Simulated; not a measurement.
Structure data:

```cif
data_structure
_symmetry_space_group_name_H-M 'P 1'
_symmetry_Int_Tables_number 1
_cell_length_a 6.1951
_cell_length_b 6.1951
_cell_length_c 6.1951
_cell_angle_alpha 90.000
_cell_angle_beta 90.000
_cell_angle_gamma 90.000
_cell_volume 237.76
loop_
_atom_site_label
_atom_site_type_symbol
_atom_site_fract_x
_atom_site_fract_y
_atom_site_fract_z
_atom_site_occupancy
La1 La 0.50000 0.00000 0.00000 1
As1 As 0.00323 0.00000 0.00000 1
As2 As 0.50323 0.50000 0.00000 1
As3 As 0.50323 0.00000 0.50000 1
La2 La 0.00000 0.50000 0.00000 1
La3 La 0.00000 0.00000 0.50000 1
La4 La 0.50000 0.50000 0.50000 1
As4 As 0.00323 0.50000 0.50000 1
```

**Before looking at a picture, describe the arrangement of atoms.**

The compound is LaAs. Strictly the space group is I4mm (No. 107, within 0.01 Å). It is a distorted form of a face-centred cubic structure, space group Fm-3m (No. 225) within 0.25 Å: rock salt (NaCl type). One cell contains 4 La, 4 As, 8 atoms in all. The polyhedra are LaAs6 octahedra; they share corners and edges. Each La atom is coordinated by six As in an octahedral arrangement at 3.08 to 3.12 Å. Each As atom has six La in an octahedral arrangement at 3.08 to 3.12 Å around it. The bonds build a three-dimensional framework.

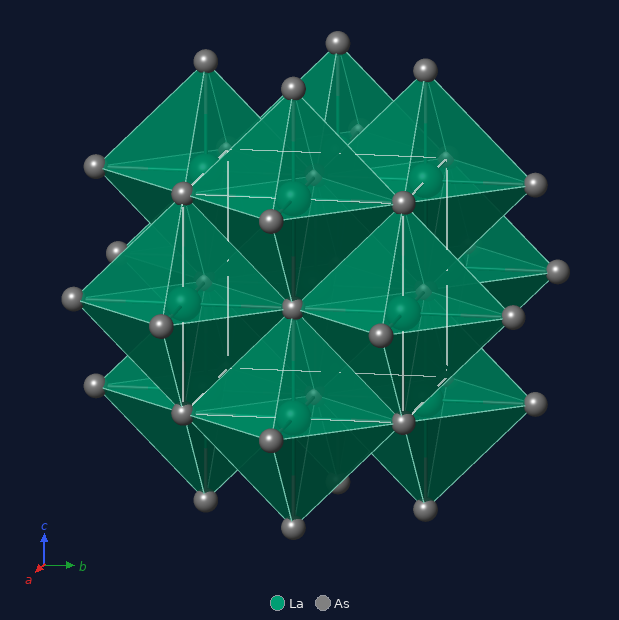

The crystal in a polyhedral representation, seen slightly off an axis. The frame is the drawn cell (a repeat of the simulation cell); atoms at its boundary are shown with their periodic copies. Some neighbours outside the box are added.

Origin of the cell: a structure type known for this compound. The cell was then strained or its atoms displaced on purpose. The program was used for an electronic-structure calculation on it.

Run time: the PBE single point behind this (2 atoms in its input) took 3 s on 2 threads of Intel Xeon Platinum 8488C (Sapphire Rapids), with a peak memory of 0.5 GiB. Command: `dft run input.yaml --threads 2 --pin off --max-ram 3072MiB --backend cpu --events-out ev --progress --plain --runs-dir out`. The host was shared, so the time is rough. The program was a development build.
